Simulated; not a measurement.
**GdTe (rocksalt): other levels of theory at one geometry**

How much do the gap, the moments and the pressure of GdTe (rocksalt) depend on the Hubbard U? The cell was built by placing the elements on the sites of a structure type; the runs don't test whether it is the stable form.

Method: DFT at several levels, plane waves, PAW.

6 further runs of the same task are left out: 5 that didn't finish, 1 set aside as unsound or not needed.

## (1) The system as given

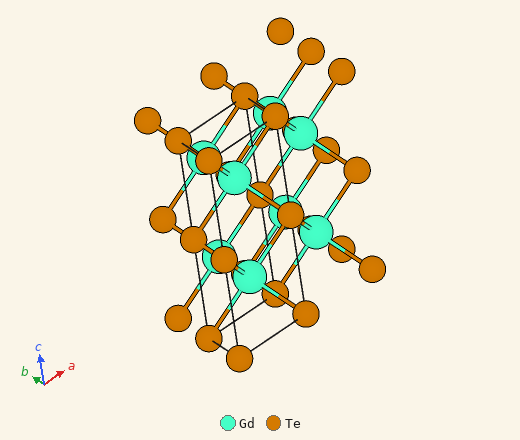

The starting structure, seen slightly off an axis (gadolinium teal, tellurium orange). 2×2×1 cells are drawn. Atoms on the faces are drawn again on the opposite ones.

Structure file:

```
Gd Te
1.0
     0.00000    3.11902    3.11902
     3.11902    0.00000    3.11902
     6.23803    6.23803    0.00000
Gd Te
2 2
Cartesian
  3.1190 3.1190 3.1190
  6.2380 6.2380 3.1190
  0.0000 0.0000 0.0000
  3.1190 3.1190 0.0000
```

An earlier run at PBE+U (U_eff = 6 eV on Gd 4f) left this cell at 30.343 Å³/atom and 0.00 GPa (8×8×4 mesh), metallic, moments in the atoms' spheres Gd 7.22, -7.22 μB. The large moments point both ways and cancel.

Levels to run: PBE+U with U = 5 eV on Gd 4f; PBE+U with U = 3 eV on Gd 4f. Hardware: 2 threads of Arm Neoverse V1, shared host.

## (2) PBE+U with U = 5 eV on Gd 4f

input.yaml

```yaml
crystal:
  lattice:
    - [0.0, 3.1190158714, 3.1190158714]
    - [3.1190158714, 0.0, 3.1190158714]
    - [6.2380317427, 6.2380317427, 0.0]
  atoms:
    - { symbol: Gd, position: [0.5, 0.5, 0.25], spin: 7.94 }
    - { symbol: Te, position: [0.0, 0.0, 0.0] }
    - { symbol: Gd, position: [0.5, 0.5, 0.75], spin: -7.94 }
    - { symbol: Te, position: [0.0, 0.0, 0.5] }
basis:
  ecutwfc: 420
  ecutrho_ratio: 4
kpoints:
  mp_grid: { grid: [8, 8, 4] }
hamiltonian:
  xc: pbe
  hubbard: { sites: [{ species: Gd, l: f, u_eff: 5.0 }] }
scf:
  occupations: { method: gaussian, width: 0.05 }
  lower_state_search: "off"
output:
  forces: true
  stress: true
  eigenvalues: true
  populations: true
  hubbard: { sites: [{ species: Gd, l: f }] }
  dos: { projected: true, de: 0.02 }
magnetization:
  spin_polarized: true
checkpoint:
  read: start.run
  write: ck
  compress: false
  write_wavefunctions: false
  write_every: 100000
```

start.run holds the state of a PBE+U run on this cell.

Run with:

```bash
> dft run input.yaml --threads 2 --pin off --max-ram 2662MiB --backend cpu --events-out ev --progress --plain --runs-dir out
```

Log:

```text
Warning: checkpoint.read: the saved state's DFT+U term is not this run's: site 0 `u_ev`: saved 6, current 5. As far as this difference goes, the run starts from the state. It converges under its own deck, and can end on the saved state's solution where another lies lower in energy: compare its result with that of a run that reads no state
Warning: RAYON_NUM_THREADS=2 ignored (pool sized by the plan → 2); use --threads N
Gd: projections on atomic orbitals take those of the free atom [Kr 4d10] 4f7 5s2 5p6 5d1 6s2, of charge +0.00 (hamiltonian.pseudopotentials.projection_atoms); the dataset's partial waves leave at most 2.5e-4 of an orbital's norm unspanned inside its sphere
Te: projections on atomic orbitals take those of the free atom [Kr] 4d10 5s2 5p4, of charge +0.00 (hamiltonian.pseudopotentials.projection_atoms); the dataset's partial waves leave at most 7.8e-6 of an orbital's norm unspanned inside its sphere
Engine: dft, aarch64-unknown-linux-gnu
Pseudopotentials: kind: paw
Pseudopotential: Gd, paw, valence charge 18, recommended cutoff 420 eV (normal), Gd.paw
Pseudopotential: Te, paw, valence charge 16, recommended cutoff 420 eV (normal), Te.paw
Functional definition: PBE
  parameter kappa = 0.804
  parameter beta = 0.06672455060314922
  exchange = pbe_x(kappa = kappa, mu = beta*pi^2/3)
  correlation = pbe_c(beta = beta)
Crystal: 4 atoms, lattice volume = 121.370 Å³
Basis set: ecut = 420 eV, 2413 PW (Γ), exchange–correlation on 60×60×120 points (8 copies of the dense FFT grid, shifted against one another)
Bands: 51, of which v1, the nominal top of the filled ones, is band 34 counted from 1 (33 counted from 0)
Symmetry: 12 space group operations
Space group: R-3m (ITA 166), of the structure as read, at distance tolerance 5.0e-5 Å
Magnetic group: BNS 166.102 (UNI 1332), of the structure as read, at distance tolerance 5.0e-5 Å
k-points: 35 of 256
Non-local potential: Gd, projectors of the file, l = 0: 3, l = 1: 2, l = 2: 2, l = 3: 3
Non-local potential: Te, projectors of the file, l = 0: 2, l = 1: 2, l = 2: 2, l = 3: 2
PAW form: soft (Blöchl's): semilocal exchange-correlation on the pseudo side does not see the compensation charge
PAW one-centre angular grid: Gd, 590 points (default); XC on 64 Gauss nodes
PAW one-centre angular grid: Te, 590 points (default); XC on 64 Gauss nodes
Initial density: read from a saved state, or passed on in memory by an earlier SCF of this step, an earlier step, the calling program or the single point that the run made first
Starting moments: Σ|m| = 15.88 μB on 2 of 4 sites; this step starts from the density that it was given
Initial wavefunctions: pseudopotential atomic-orbital guess
Functional: x = pbe(κ = 0.804, μ = 0.2195149727645171), c = pbe(β = 0.06672455060314922)
the translation (0, 0, 0.5) carries every atom to within crystal.symmetry.tolerance of an atom of its element with the starting moment reversed, but both spin channels are solved: the run starts from a saved state that isn't shown to keep it, or this solve from the single point that its walk made first
iter 1 solved again at ethr=1.41e-6 eV; its pass at ethr=3.10e-3 eV (dr2=9.60e-4 eV) is discarded
SCF iter   1: F=—  HF=-32629.482884 eV  |F-HF|=—  |Δ(HF+E_count)|=         —  Δρ=7.11e-4 (↑7.11e-4 ↓7.11e-4)  dr2=1.02e-3  dr2_m=3.00e-4  M=0.000 μB ∫|m|=15.019 μB  β_m=0.30  ethr=1.41e-6  ⟨swp⟩=3.0  Hψ=21946  notcnv=0
preconditioner: auto → Kerker (q_TF=auto, 2.477 Å⁻¹)  [metal: Δε(μ)=0.026 eV  Ē_g=8.934 eV  σ=0.050 eV  W_gap=0.29  n_scr=28 (ndim 8)  ℏωp=19.1 eV  f_vac=0.000  D(μ)=4.26/eV (n_scr^D=28)]
spin=Collinear: Kerker preconditioning applied to the charge; magnetization (m = ρ↑ − ρ↓) channel mixes plain (no charge-response kernel on spin).
SCF iter   2: F=—  HF=-32629.482683 eV  |F-HF|=—  |Δ(HF+E_count)|=   2.00e-4  Δρ=4.90e-4 (↑4.90e-4 ↓4.90e-4)  dr2=3.53e-4  dr2_m=1.79e-4  M=0.000 μB ∫|m|=15.018 μB  β_m=0.56  ethr=1.41e-6  ⟨swp⟩=2.0  Hψ=5282  notcnv=0
SCF iter   3: F=—  HF=-32629.482667 eV  |F-HF|=—  |Δ(HF+E_count)|=   1.62e-5  Δρ=1.36e-4 (↑1.36e-4 ↓1.36e-4)  dr2=4.86e-5  dr2_m=9.26e-6  M=-0.000 μB ∫|m|=15.013 μB  β_m=0.59  ethr=5.20e-7  ⟨swp⟩=2.2  Hψ=5968  notcnv=0
SCF iter   4: F=—  HF=-32629.482654 eV  |F-HF|=—  |Δ(HF+E_count)|=   1.34e-5  Δρ=2.23e-5 (↑2.23e-5 ↓2.23e-5)  dr2=2.10e-6  dr2_m=1.76e-7  M=-0.000 μB ∫|m|=15.011 μB  β_m=0.79  ethr=7.15e-8  ⟨swp⟩=2.0  Hψ=5962  notcnv=0
SCF iter   5: F=—  HF=-32629.482655 eV  |F-HF|=—  |Δ(HF+E_count)|=   1.70e-6  Δρ=7.19e-6 (↑7.19e-6 ↓7.10e-6)  dr2=1.84e-7  dr2_m=1.10e-8  M=-0.000 μB ∫|m|=15.010 μB  β_m=0.90  ethr=3.09e-9  ⟨swp⟩=2.0  Hψ=5966  notcnv=0
SCF iter   6: F=-32629.482655 eV  HF=-32629.482655 eV  |F-HF|=2.18e-9  |Δ(HF+E_count)|=   5.55e-9  Δρ=1.57e-6 (↑1.57e-6 ↓1.52e-6)  dr2=1.48e-8  dr2_m=3.71e-10  M=0.000 μB ∫|m|=15.010 μB  ethr=1.47e-10  ⟨swp⟩=6.6  Hψ=14728  notcnv=0
SCF 1 converged in 6 iterations: F = -32629.482655 eV  dr2 = 1.48e-8
SCF converged after 6 iterations
Magnetization: 0.0000 μB (34.0000 up, 34.0000 down)
Absolute magnetization: 15.0134 μB (∫|ρ↑−ρ↓|, with the PAW one-centre terms)
Spin contamination: 7.2402 ħ² per cell (⟨S²⟩ above its minimum at these occupations)
Per-site moments (μB) at R_I (Å): [(7.204348500458214, 1.2865940469456247), (8.133816916210126e-8, 1.2865940469456247), (-7.204347750967628, 1.2865940469456247), (8.133816909368914e-8, 1.2865940469456247)]
Free energy (F): -32629.482655 eV
Harris-Foulkes:  -32629.482655 eV  (|F-HF|=2.18e-9)
Internal energy: -32629.477354 eV  (E = F + TS)
E sigma→0 (E₀):  -32629.480005 eV
Entropy (-TS):   -0.005301 eV (-1.325 meV/atom)
Fermi energy:    12.929968 eV
--- Per-component energies (eV) ---
  E_band       = -551.359370
  E_kinetic    = 1172.555799
  E_local      = -6495.809405  (includes V_loc(G=0)·N_el)
  E_nonlocal   = -48.409839
  E_hartree    = 3269.597755
  E_xc         = -718.804976
  E_vxc        = -719.228376  (∫ρ·V_xc dr)
  E_hubbard    = 0.203655  (on-site DFT+U / exact-exchange correction)
  E_vhub       = -34.773640  (the Hubbard potential's part of the band-sum identity)
  E_paw        = -22221.435400  (= ΣΔE_a)
  E_vpaw       = -964.882104  (= ΣTr[D̂ρ^β])
  E_aug_tail   = -0.000407  (compensation charges beyond the density's cutoff)
  E_ewald      = -7587.374537
  E_smearing   = -0.005301  (= −TS)
  E_closure    = -0.000000  (closes the sum)
  Σ components = -32629.482655   (vs F -32629.482655, Δ=0.00e0)
--- Forces (eV/Å), atoms counted from 1 ---
  atom   1  Gd     0.00000000     0.00000000     0.00000000
  atom   2  Te     0.00000021     0.00000021    -0.00000021
  atom   3  Gd     0.00000000     0.00000000     0.00000000
  atom   4  Te    -0.00000021    -0.00000021     0.00000021
  max |Σ_I F_I| component: 2.65e-23 eV/Å
--- Stress (GPa, compression-positive) ---
       -0.066960       0.025467      -0.025467
        0.025467      -0.066960      -0.025467
       -0.025467      -0.025467      -0.066960
  P = ⅓ Tr σ = -0.0670 GPa (-0.670 kbar)
--- Band table (eV; the first three rows and the last of 70) ---
  k-point 0 ↑: bands = ["-33.6566", "-30.4799", "-24.8119", "-24.8119", "-24.8113", "-24.8113", "-24.7874", "-24.7874", "-24.7870", "-24.7866", "-24.7866", "-24.7866", "-11.0732", "-11.0077", "-11.0077", "-8.7044", "-8.6495", "-8.6495", "-0.0217", "1.0201", "4.1487", "4.1487", "4.1595", "4.1757", "4.1757", "4.1778", "4.1854", "6.8826", "8.8750", "8.8750", "10.7496", "10.7622", "10.7622", "12.7205", "12.7205", "12.7294", "13.3889", "13.3889", "14.0977", "14.2142", "14.4372", "14.4372", "14.4747", "14.5051", "14.5580", "14.5580", "15.0058", "15.0058", "15.0949", "15.1232", "17.8980"]
  k-point 1 ↑: bands = ["-33.6566", "-30.4799", "-24.8118", "-24.8118", "-24.8114", "-24.8114", "-24.7873", "-24.7873", "-24.7869", "-24.7867", "-24.7867", "-24.7867", "-11.0724", "-11.0077", "-11.0077", "-8.7067", "-8.6495", "-8.6495", "0.1103", "0.8405", "4.1483", "4.1483", "4.1557", "4.1703", "4.1757", "4.1757", "4.1854", "7.3021", "9.0466", "9.0466", "9.8205", "10.2962", "10.2962", "12.8297", "12.9130", "12.9130", "13.8746", "13.9519", "13.9519", "14.3766", "14.3766", "14.4625", "14.5051", "14.5801", "14.6257", "14.6257", "14.6941", "14.6941", "15.1087", "16.2650", "17.2591"]
  k-point 2 ↑: bands = ["-33.6566", "-30.4799", "-24.8116", "-24.8116", "-24.8115", "-24.8115", "-24.7870", "-24.7870", "-24.7869", "-24.7869", "-24.7868", "-24.7868", "-11.0717", "-11.0077", "-11.0077", "-8.7089", "-8.6495", "-8.6495", "0.4471", "0.4581", "4.1479", "4.1479", "4.1490", "4.1671", "4.1757", "4.1757", "4.1854", "8.2674", "8.5286", "9.4380", "9.4380", "9.6871", "9.6871", "12.8432", "13.1660", "13.1660", "13.5987", "14.0505", "14.0505", "14.2975", "14.2975", "14.4726", "14.5045", "14.5045", "14.5051", "14.5803", "15.6075", "15.6075", "15.9245", "15.9245", "16.5061"]
  k-point 34 ↓: bands = ["-33.6539", "-30.4764", "-24.8115", "-24.8115", "-24.8105", "-24.8100", "-24.7868", "-24.7868", "-24.7866", "-24.7866", "-24.7858", "-24.7858", "-11.0844", "-11.0581", "-11.0427", "-8.7615", "-8.7218", "-8.6599", "0.8728", "0.8903", "4.1552", "4.1631", "4.1682", "4.1703", "4.1757", "4.1791", "4.1828", "7.7969", "7.8655", "8.6976", "8.7537", "8.9585", "8.9714", "13.4868", "13.7456", "13.7653", "14.0547", "14.3912", "14.4052", "14.4074", "14.5032", "14.5386", "14.5686", "14.6693", "14.8328", "15.1416", "15.5912", "15.6254", "16.1757", "16.7279", "18.0986"]
Occupation matrices written to <dir>
--- Löwdin populations: 4 sites ---
  site symbol       q [e]    m [muB]
     0     Gd     17.8657     7.4870
     1     Te     16.0639     0.0000
     2     Gd     17.8657    -7.4870
     3     Te     16.0639     0.0000
  spilling = 0.002071 (of n_electrons = 68.000000)
--- Occupation matrices: 2 shells (run DFT+U table (all-electron-ortho-atomic); ε = 6.38e-4) ---
  Gd0 f_4F: site group Oh (m-3m); on the run's cell D3d (-3m)
  Gd0 f_4F up     Tr n = 6.9976  λ = 0.999 0.999 0.999 1.000 1.000 1.000 1.000  [7× z3 0.14 (T1u 0.43) T1u(0.43)/Eu(0.57)]
  Gd0 f_4F dn     Tr n = 0.0386  λ = 0.002 0.003 0.004 0.004 0.008 0.008 0.009  [xyz 1.00 (A2u 1.00) A2u(1.00)/A2u(1.00) | z(x2-y2) 0.33 (T2u 1.00) T2u(1.00)/A1u(1.00) | 2× z(x2-y2) 0.31 (T2u 0.92) T2u(0.92)/Eu(1.00) | 2× z3 0.31 (T1u 0.92) T1u(0.92)/Eu(1.00) | z3 0.33 (T1u 1.00) T1u(1.00)/A2u(1.00)]
  Gd2 f_4F: site group Oh (m-3m); on the run's cell D3d (-3m)
  Gd2 f_4F up     Tr n = 0.0386  λ = 0.002 0.003 0.004 0.004 0.008 0.008 0.009  [xyz 1.00 (A2u 1.00) A2u(1.00)/A2u(1.00) | z(x2-y2) 0.33 (T2u 1.00) T2u(1.00)/A1u(1.00) | 2× z(x2-y2) 0.31 (T2u 0.92) T2u(0.92)/Eu(1.00) | 2× z3 0.31 (T1u 0.92) T1u(0.92)/Eu(1.00) | z3 0.33 (T1u 1.00) T1u(1.00)/A2u(1.00)]
  Gd2 f_4F dn     Tr n = 6.9976  λ = 0.999 0.999 0.999 1.000 1.000 1.000 1.000  [7× z3 0.14 (T1u 0.43) T1u(0.43)/Eu(0.57)]
  Tr n, λ and their labels are of the run-group-symmetrised matrices; stabiliser: 24 of 48 elements of G0×{1,Θ} (closed), max defect 4.7e-7 at τ = 1.4e-4
```

It took 19 s on 2 threads of Arm Neoverse V1, shared host; peak memory 0.74 GiB.

This gives: volume 30.343 Å³/atom, pressure -0.07 GPa, a metal on this mesh, moments in the atoms' spheres Gd 7.20, -7.20 μB.

States per cell in windows of 1 eV (zero at the Fermi level), total and by projection:

```tsv
from	to	up	down	Gd 5d	Gd 4f	Te 5p
-7	-6	0.00	0.00	0.00	0.00	0.00
-6	-5	1.00	1.00	0.38	0.00	1.24
-5	-4	1.75	1.75	0.65	0.01	2.53
-4	-3	2.99	2.99	1.50	0.03	4.30
-3	-2	0.27	0.27	0.10	0.01	0.43
-2	-1	0.11	0.11	0.20	0.00	0.02
-1	0	0.80	0.80	1.33	0.04	0.14
0	1	1.52	1.52	2.27	0.26	0.18
1	2	9.42	9.42	4.51	12.95	0.30
2	3	3.10	3.10	3.84	0.55	0.56
```

Below -7 eV the file holds 14.0 more states, down to its end at -10 eV.

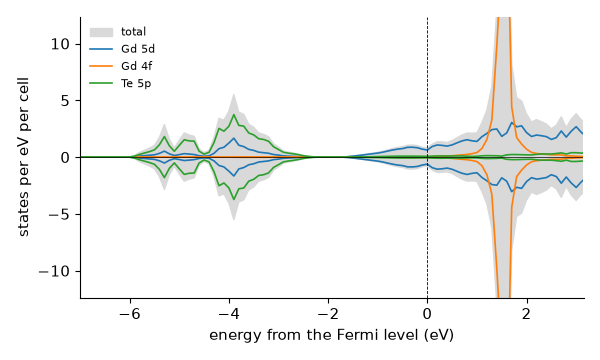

Total and projected density of states, spin up above the axis and spin down below, in bins of 0.1 eV; the range shown is -7 to 3.14745 eV. The tallest peak, 27 states per eV at 1.6 eV, runs off the scale.

The projection uses the shells of the potentials' files: it has no valence p orbitals on Gd, so such weight is missing from the shares.

The shells' filling, with natural orbitals sorted by occupation:

```tsv
shell	channel	electrons	over 0.8	0.2 to 0.8	under 0.2
Gd 4f (atom 1)	up	7.00	7	0	0
Gd 4f (atom 1)	down	0.04	0	0	7
Gd 4f (atom 3)	up	0.04	0	0	7
Gd 4f (atom 3)	down	7.00	7	0	0
```

(Part 1 of 2 ends here.)
